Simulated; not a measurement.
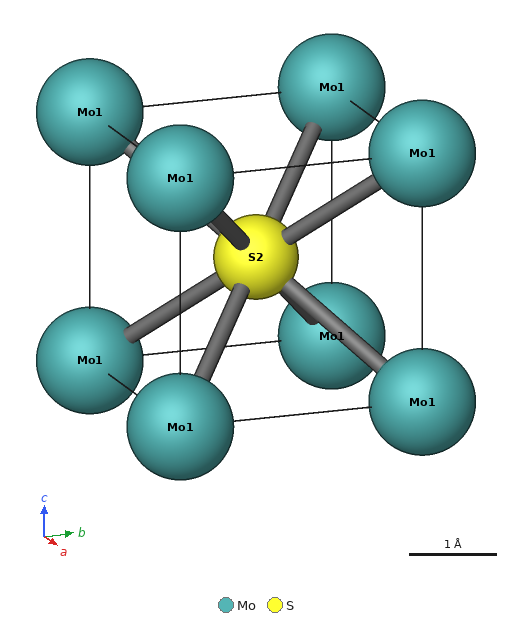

The structure as given in the input (ball-and-stick view of the cell of the calculation, seen slightly off an axis; atoms are numbered from 1 in the order of the input). An atom can appear more than once, as a periodic image.

**MoS: single-point calculation**

System: MoS (2 atoms in the cell).
Method: DFT r2SCAN, scalar-relativistic, plane waves, PAW, spin-polarised.

The structure was built on a prototype by a generator; it need not be a known phase. It belongs to a series of runs on one base structure; here: large parallel starting moments. Figures and captions count atoms from 1; the log counts them from 0 in places.

**Output**
```
Engine: dft, aarch64-unknown-linux-gnu
Pseudopotentials: kind: paw
Pseudopotential: Mo, paw, valence charge 14, recommended cutoff 500 eV (meta_gga), Mo.paw
Pseudopotential: S, paw, valence charge 6, recommended cutoff 500 eV (meta_gga), S.paw
Functional definition: r2SCAN
  parameter k0 = 0.174
  parameter k1 = 0.065
  parameter a1 = 4.9479
  exchange = r2scan_x(k0 = k0, k1 = k1, a1 = a1)
  correlation = r2scan_c
Crystal: 2 atoms, lattice volume = 26.215 Å³
Basis set: ecut = 500 eV, 691 PW (Γ), exchange–correlation on 96×96×96 points (64 copies of the dense FFT grid, shifted against one another)
Bands: 16, of which v1, the nominal top of the filled ones, is band 10 counted from 1 (9 counted from 0)
Symmetry: 48 space group operations
Space group: Pm-3m (ITA 221), of the structure as read, at distance tolerance 3.0e-5 Å
Magnetic group: BNS 221.92 (UNI 1594), of the structure as read, at distance tolerance 3.0e-5 Å
k-points: 120 of 2744
Non-local potential: Mo, projectors of the file, l = 0: 3, l = 1: 2, l = 2: 2, l = 3: 1
Non-local potential: S, projectors of the file, l = 0: 2, l = 1: 2, l = 2: 2
PAW form: soft (Blöchl's): semilocal exchange-correlation on the pseudo side does not see the compensation charge
PAW frozen core: Mo, regenerated for the run's functional (the file was generated under x = pbe(κ = 0.804, μ = 0.2195149727645171), c = pbe(β = 0.06672455060314922))
PAW frozen core: S, regenerated for the run's functional (the file was generated under x = pbe(κ = 0.804, μ = 0.2195149727645171), c = pbe(β = 0.06672455060314922))
PAW one-centre angular grid: Mo, 590 points (default); XC on 160 Gauss nodes
PAW one-centre angular grid: S, 302 points (default); XC on 160 Gauss nodes
Initial density: superposition of atomic densities (chi_scale 0.1, normalization cell)
Starting moments: Σ|m| = 3.5 μB on 1 of 2 sites
Initial wavefunctions: pseudopotential atomic-orbital guess
Functional: x = r2scan, c = r2scan; τ floored in thin density (d = 2e-4 eV/Å³)
SCF iter   1: F=-5872.007619 eV  HF=-5873.098005 eV  |F-HF|=1.09e0  |Δ(HF+E_count)|=         —  Δρ=8.20e-2 (↑8.20e-2 ↓4.04e-2)  dr2=2.16e0  dr2_τ=1.14e-1  dr2_m=6.73e-1  M=1.693 μB ∫|m|=1.773 μB  β_m=0.30  ethr=3.10e-3  ⟨swp⟩=5.3  Hψ=22062  notcnv=0
preconditioner: auto → none  [metal: Δε(μ)=0.017 eV  Ē_g=12.264 eV  σ=0.100 eV  W_gap=0.09  n_scr=6 (ndim 8)  ℏωp=25.1 eV  f_vac=0.000  D(μ)=1.36/eV (n_scr^D=18)  sad-step TF]
SCF iter   2: F=-5872.721137 eV  HF=-5872.740558 eV  |F-HF|=1.94e-2  |Δ(HF+E_count)|=   3.57e-1  Δρ=6.77e-2 (↑6.77e-2 ↓4.03e-2)  dr2=8.87e-1  dr2_τ=5.84e-3  dr2_m=6.01e-1  M=1.714 μB ∫|m|=1.848 μB  β_m=0.60  ethr=3.10e-3  ⟨swp⟩=2.5  Hψ=8658  notcnv=0  defer=333
Mixer restart at iter 2: flushing history
spin-set hold released at iteration 2 (the charge has settled, or the pull on large starting moments outlasts its swing): the magnetisation degrees of freedom join the quasi-Newton model from the next iteration; the mixer history was flushed
SCF iter   3: F=-5873.415106 eV  HF=-5873.144990 eV  |F-HF|=2.70e-1  |Δ(HF+E_count)|=   4.04e-1  Δρ=3.37e-2 (↑3.37e-2 ↓3.09e-2)  dr2=6.26e-2  dr2_τ=1.28e-2  dr2_m=2.25e-1  M=1.313 μB ∫|m|=1.477 μB  β_m=0.67  ethr=3.10e-3  ⟨swp⟩=2.8  Hψ=7351  notcnv=0  defer=333  κ⁻¹=1.0e0(r=1)
SCF iter   4: F=-5873.538945 eV  HF=-5873.412528 eV  |F-HF|=1.26e-1  |Δ(HF+E_count)|=   2.68e-1  Δρ=2.05e-2 (↑2.05e-2 ↓1.81e-2)  dr2=2.91e-2  dr2_τ=3.20e-3  dr2_m=7.81e-2  M=0.982 μB ∫|m|=1.131 μB  β_m=1.20  ethr=3.13e-4  ⟨swp⟩=3.1  Hψ=9862  notcnv=0  defer=343  κ⁻¹=5.8e-2(r=2)
SCF iter   5: F=-5873.671531 eV  HF=-5873.610839 eV  |F-HF|=6.07e-2  |Δ(HF+E_count)|=   1.98e-1  Δρ=8.57e-3 (↑8.57e-3 ↓5.51e-3)  dr2=5.26e-3  dr2_τ=1.65e-3  dr2_m=1.03e-2  M=0.422 μB ∫|m|=0.512 μB  β_m=1.20  ethr=1.45e-4  ⟨swp⟩=2.0  Hψ=7955  notcnv=0  defer=343  κ⁻¹=7.4e-3(r=3)
SCF iter   6: F=-5873.703796 eV  HF=-5873.674714 eV  |F-HF|=2.91e-2  |Δ(HF+E_count)|=   6.39e-2  Δρ=1.93e-3 (↑1.93e-3 ↓1.44e-3)  dr2=3.44e-4  dr2_τ=6.62e-5  dr2_m=5.42e-4  M=0.173 μB ∫|m|=0.207 μB  β_m=1.20  ethr=2.63e-5  ⟨swp⟩=2.2  Hψ=10012  notcnv=0  defer=335  κ⁻¹=2.6e-3(r=4)
SCF iter   7: F=-5873.706578 eV  HF=-5873.692782 eV  |F-HF|=1.38e-2  |Δ(HF+E_count)|=   1.81e-2  Δρ=1.24e-3 (↑1.24e-3 ↓1.17e-3)  dr2=8.27e-5  dr2_τ=4.92e-5  dr2_m=3.05e-4  M=0.138 μB ∫|m|=0.155 μB  β_m=1.20  ethr=1.72e-6  ⟨swp⟩=2.0  Hψ=6950  notcnv=0  defer=335  κ⁻¹=2.6e-4(r=5)
SCF iter   8: F=-5873.709099 eV  HF=-5873.704846 eV  |F-HF|=4.25e-3  |Δ(HF+E_count)|=   1.21e-2  Δρ=6.54e-4 (↑4.51e-4 ↓6.54e-4)  dr2=5.96e-5  dr2_τ=9.61e-6  dr2_m=5.67e-5  M=0.066 μB ∫|m|=0.073 μB  β_m=1.19  ethr=4.13e-7  ⟨swp⟩=3.6  Hψ=7699  notcnv=0  defer=335  κ⁻¹=1.9e-5(r=6)
SCF iter   9: F=-5873.709860 eV  HF=-5873.709722 eV  |F-HF|=1.38e-4  |Δ(HF+E_count)|=   4.88e-3  Δρ=2.41e-4 (↑2.30e-4 ↓2.41e-4)  dr2=2.10e-5  dr2_τ=1.29e-6  dr2_m=1.56e-6  M=0.009 μB ∫|m|=0.011 μB  β_m=1.20  ethr=2.98e-7  ⟨swp⟩=3.2  Hψ=7067  notcnv=0  defer=335  κ⁻¹=7.8e-6(r=7)
SCF iter  10: F=-5873.709864 eV  HF=-5873.709805 eV  |F-HF|=5.84e-5  |Δ(HF+E_count)|=   8.37e-5  Δρ=1.67e-4 (↑1.06e-4 ↓1.67e-4)  dr2=4.39e-6  dr2_τ=5.09e-7  dr2_m=2.72e-6  M=0.010 μB ∫|m|=0.011 μB  β_m=1.20  ethr=1.05e-7  ⟨swp⟩=2.6  Hψ=5536  notcnv=0  defer=333  κ⁻¹=2.2e-6(r=8)
SCF iter  11: F=-5873.709878 eV  HF=-5873.709856 eV  |F-HF|=2.29e-5  |Δ(HF+E_count)|=   5.01e-5  Δρ=4.22e-5 (↑2.74e-5 ↓4.22e-5)  dr2=3.19e-7  dr2_τ=2.89e-8  dr2_m=1.99e-7  M=0.004 μB ∫|m|=0.005 μB  β_m=1.20  ethr=2.19e-8  ⟨swp⟩=2.0  Hψ=5898  notcnv=0  defer=333  κ⁻¹=2.4e-5(r=8)
SCF iter  12: F=-5873.709881 eV  HF=-5873.709876 eV  |F-HF|=4.84e-6  |Δ(HF+E_count)|=   2.04e-5  Δρ=2.58e-5 (↑2.20e-5 ↓2.58e-5)  dr2=2.94e-8  dr2_τ=1.66e-8  dr2_m=1.24e-7  M=0.003 μB ∫|m|=0.003 μB  β_m=1.20  ethr=5.00e-10  ⟨swp⟩=10.1  Hψ=19148  notcnv=0  κ⁻¹=1.2e-6(r=8)
SCF iter  13: F=-5873.709882 eV  HF=-5873.709881 eV  |F-HF|=8.54e-7  |Δ(HF+E_count)|=   5.06e-6  Δρ=9.04e-6 (↑5.87e-6 ↓9.04e-6)  dr2=1.67e-8  dr2_τ=1.34e-9  dr2_m=6.92e-9  M=0.001 μB ∫|m|=0.001 μB  β_m=1.20  ethr=1.47e-10  ⟨swp⟩=5.6  Hψ=17026  notcnv=0  κ⁻¹=2.5e-7(r=8)
iter 14 did not close the SCF: its close was put off for a magnetic moment that had not settled (scf_convergence_deferred on its scf_iter line)
SCF iter  14: F=-5873.709882 eV  HF=-5873.709882 eV  |F-HF|=6.03e-8  |Δ(HF+E_count)|=   9.26e-7  Δρ=2.66e-6 (↑2.64e-6 ↓2.66e-6)  dr2=1.52e-9  dr2_τ=1.25e-10  dr2_m=1.08e-9  M=-0.000 μB ∫|m|=0.000 μB  β_m=0.43  ethr=8.34e-11  ⟨swp⟩=5.1  Hψ=16240  notcnv=0  κ⁻¹=3.2e-6(r=8)
iter 15 did not close the SCF: its close was put off for a magnetic moment that had not settled (scf_convergence_deferred on its scf_iter line)
SCF iter  15: F=-5873.709882 eV  HF=-5873.709882 eV  |F-HF|=7.31e-10  |Δ(HF+E_count)|=   7.15e-8  Δρ=6.46e-7 (↑6.46e-7 ↓6.04e-7)  dr2=3.99e-11  dr2_τ=2.52e-12  dr2_m=6.88e-11  M=0.000 μB ∫|m|=0.000 μB  β_m=0.97  ethr=7.61e-12  ⟨swp⟩=1.1  Hψ=11649  notcnv=0  κ⁻¹=5.9e-7(r=8)
SCF iter  16: F=-5873.709882 eV  HF=-5873.709882 eV  |F-HF|=5.64e-11  |Δ(HF+E_count)|=  7.57e-10  Δρ=2.62e-7 (↑2.62e-7 ↓1.34e-7)  dr2=1.44e-11  dr2_τ=3.98e-13  dr2_m=2.42e-12  M=0.000 μB ∫|m|=0.000 μB  ethr=1.00e-12  ⟨swp⟩=1.0  Hψ=9855  notcnv=0
WARN: the starting moments were not kept: the SCF closed with an absolute magnetisation of 7.1e-6 μB, where they sum to 3.5 μB in size (1 site). That is at most 0.1 of that sum. Measured as dr2_m measures the in/out step, that magnetisation stands 1.0e-11 eV from none, at or under the dr2_threshold of 1.0e-7 eV: it is no larger than a step whose dr2_m would equal this threshold. The system may hold no moment; this SCF shows only that its start led to no more than that. To try another start: raise the starting moments (crystal.atoms[].spin, magnetization.per_species, magnetization.initial_magnetization, or on a non-collinear deck that types none of these the spinor_matrix: blocks that start its atoms; where the total moment is fixed, keep their sum and leave initial_magnetization as it is; typed ones take the place of any that the run laid by itself, positive ones on a crystal's lanthanoids without a Hubbard term where scf.initial_density.shell_occupations: [] is typed) or, if the notice of its spin-set hold's release reads "site moments contracting" or "site moments show no strong build", lengthen the hold (scf.mixing.spin_hold: { on: { confirm: 4 } }). Each may lead to a state that holds a moment. A second SCF, from the converged charge density, with the starting moments and any scf.initial_density.shell_occupations laid on it anew, would have followed, and was not run: the deck does not ask for one (magnetization.retry_lost_moments is false, the default). To let it run, set magnetization.retry_lost_moments: true and run the deck again, where that key's refused combinations let it; where memory then withholds it, that run's warning says so.
SCF 1 converged in 16 iterations: F = -5873.709882 eV  dr2 = 1.44e-11
  greatest PAW one-centre occupation: 0.997 electrons in one spin orbital (limit 2), on the Mo atom at site 0 (counted from 0), in its partial waves of l = 0
```

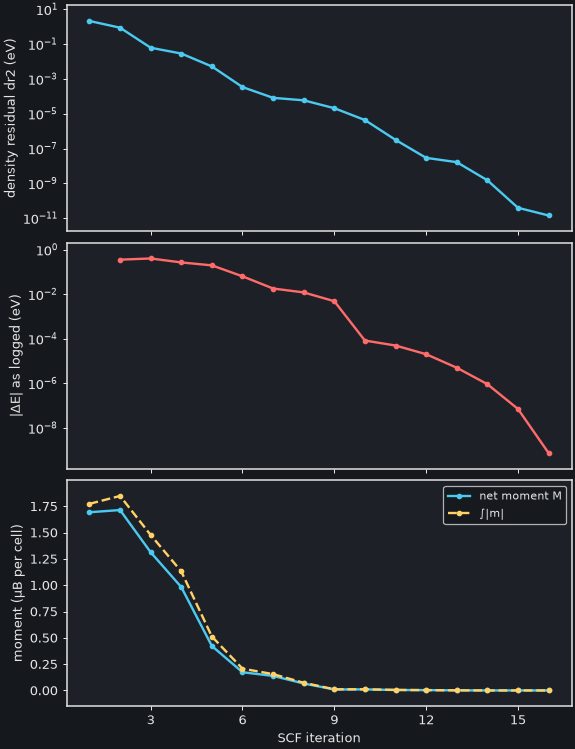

Convergence of the self-consistent field: density residual dr2, size of the energy change and magnetic moment against the SCF iteration. The residual falls at every step. The net moment goes from 1.7 to 0.0 μB per cell, and ∫|m| falls to zero.

```
this state was not tested for a lower state beside it, because the mixer in use, unlike msr1, does not test its closes by its own steps (another_mixer; see scf.mixing.algorithm and scf.lower_state_search)
SCF converged after 16 iterations
Magnetization: 0.0000 μB (10.0000 up, 10.0000 down)
Absolute magnetization: 0.0000 μB (∫|ρ↑−ρ↓|, with the PAW one-centre terms)
Spin contamination: 0.0000 ħ² per cell (⟨S²⟩ above its minimum at these occupations)
Per-site moments (μB) at R_I (Å): [(3.7388218879549322e-6, 1.0612196047188738), (-8.408105956512544e-7, 1.0612196047188738)]
Free energy (F): -5873.709882 eV
Harris-Foulkes:  -5873.709882 eV  (|F-HF|=5.64e-11)
Internal energy: -5873.702839 eV  (E = F + TS)
E sigma→0 (E₀):  -5873.706360 eV
Entropy (-TS):   -0.007043 eV (-3.522 meV/atom)
Fermi energy:    19.695418 eV
--- Per-component energies (eV) ---
  E_band       = -28.006378
  E_kinetic    = 555.551436
  E_local      = -885.461332  (includes V_loc(G=0)·N_el)
  E_nonlocal   = 171.833481
  E_hartree    = 306.884506
  E_xc         = -272.811470
  E_vxc        = -354.529164  (∫ρ·V_xc dr)
  E_paw        = -3827.461331  (= ΣΔE_a)
  E_vpaw       = -150.642732  (= ΣTr[D̂ρ^β])
  E_aug_tail   = -0.000000  (compensation charges beyond the density's cutoff)
  E_vtau       = 21.472916  (kinetic-family band-sum trace: ∫τ·v_τ [+ j·A + Jᵃ·Aᵃ] dr)
  E_ewald      = -1921.907158
  E_core_change = -0.330970  (= ΣΔE_core)
  E_smearing   = -0.007043  (= −TS)
  E_closure    = -0.000000  (closes the sum)
  Σ components = -5873.709882   (vs F -5873.709882, Δ=0.00e0)
--- Forces (eV/Å), atoms counted from 1 ---
  atom   1  Mo     0.00000000     0.00000000     0.00000000
  atom   2  S      0.00000000    -0.00000000     0.00000000
  max |Σ_I F_I| component: 4.34e-30 eV/Å
--- Stress (GPa, compression-positive) ---
        6.838510      -0.000000       0.000000
       -0.000000       6.838510       0.000000
       -0.000000       0.000000       6.838510
  P = ⅓ Tr σ = 6.8385 GPa (68.385 kbar)
--- Band table (eV; the first three rows and the last of 240) ---
  k-point 0 ↑: bands = ["-43.5765", "-16.7475", "-16.7475", "-16.7475", "1.7139", "15.0822", "15.0822", "17.0288", "17.0288", "17.0288", "20.5381", "20.5381", "20.5381", "25.0253", "29.4125", "29.4125"]
  k-point 1 ↑: bands = ["-43.5740", "-16.7766", "-16.7449", "-16.7449", "1.7968", "14.7892", "15.1323", "16.8732", "16.8732", "17.1469", "20.5645", "20.7283", "20.7283", "25.3234", "29.0816", "29.6062"]
  k-point 2 ↑: bands = ["-43.5670", "-16.8573", "-16.7374", "-16.7374", "2.0381", "13.9781", "15.2774", "16.4958", "16.4958", "17.5811", "20.6398", "21.2165", "21.2165", "25.9875", "28.2538", "30.2352"]
  k-point 119 ↓: bands = ["-43.4302", "-17.1279", "-17.1279", "-17.1279", "6.3724", "10.6490", "10.6490", "10.6490", "22.7440", "22.7440", "23.0814", "23.0814", "23.0814", "25.0570", "25.0570", "25.0570"]
--- Löwdin populations: 2 sites ---
  site symbol       q [e]    m [muB]
     0     Mo     13.9089     0.0000
     1      S      5.8940    -0.0000
  spilling = 0.009856 (of n_electrons = 20.000000)
```

**File populations.tsv**
```
# site	symbol	l	j	q_up	q_dn
# orbitals = lowdin
# n_electrons = 20.000000
# spilling = 0.009856
0	Mo	0_4S	-	0.982066	0.982066
0	Mo	0_5S	-	0.263411	0.263411
0	Mo	1_4P	-	2.995365	2.995365
0	Mo	2_4D	-	2.713603	2.713598
1	S	0_3S	-	0.810664	0.810664
1	S	1_3P	-	2.136334	2.136335
```

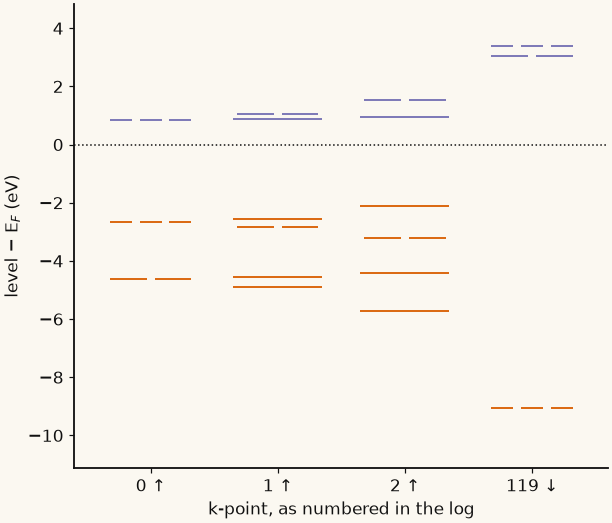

Kohn–Sham levels near the Fermi level (dotted) at the few k-points that the log prints; levels within 0.02 eV of each other stand side by side. The system is metallic on the full mesh.

This output came from the following input.

**Input file**
```yaml
crystal:
  lattice:
    - [2.9706444822, 0.0, 0.0]
    - [0.0, 2.9706444822, 0.0]
    - [0.0, 0.0, 2.9706444822]
  atoms:
    - { symbol: Mo, position: [0.0, 0.0, 0.0], spin: 3.5 }
    - { symbol: S, position: [0.5, 0.5, 0.5] }
basis:
  ecutwfc: 500
kpoints:
  mp_grid: { grid: [14, 14, 14] }
hamiltonian:
  xc: r2scan
scf:
  occupations: { method: gaussian, width: 0.1 }
  lower_state_search: "off"
output:
  forces: true
  stress: true
  eigenvalues: true
  populations: true
magnetization:
  spin_polarized: true
```

Run as:
```bash
dft run input.yaml --threads 1 --pin off --max-ram 2560MiB --backend cpu --events-out ev --progress --plain --runs-dir out
```

**Results in brief**

```json
{"quantity": "outcome", "value": "converged"}
{"quantity": "space group (tolerance 0.01 Å)", "value": "Pm-3m (221)"}
{"quantity": "electrons treated", "value": "20"}
{"quantity": "free energy", "value": "−5873.7099 eV"}
{"quantity": "Fermi energy", "value": "19.695 eV"}
{"quantity": "gap on the k-point mesh", "value": "none (metallic)"}
{"quantity": "net moment of the cell", "value": "0.00 μB"}
{"quantity": "integrated absolute moment", "value": "0.00 μB"}
{"quantity": "pressure", "value": "6.84 GPa"}
{"quantity": "largest force (length of the vector)", "value": "under 0.001 eV/Å"}
{"quantity": "hardware", "value": "1 thread of Arm Neoverse V2, 24 GiB of memory available, shared host"}
{"quantity": "wall time", "value": "26 s"}
{"quantity": "peak memory", "value": "0.43 GiB"}
```

The electronic state found may not be the lowest one. Warnings of the run: starting moments were lost or changed; no lower state was ruled out. The cell is under a pressure of 6.8 GPa at this level, so it is not at its volume of zero pressure.
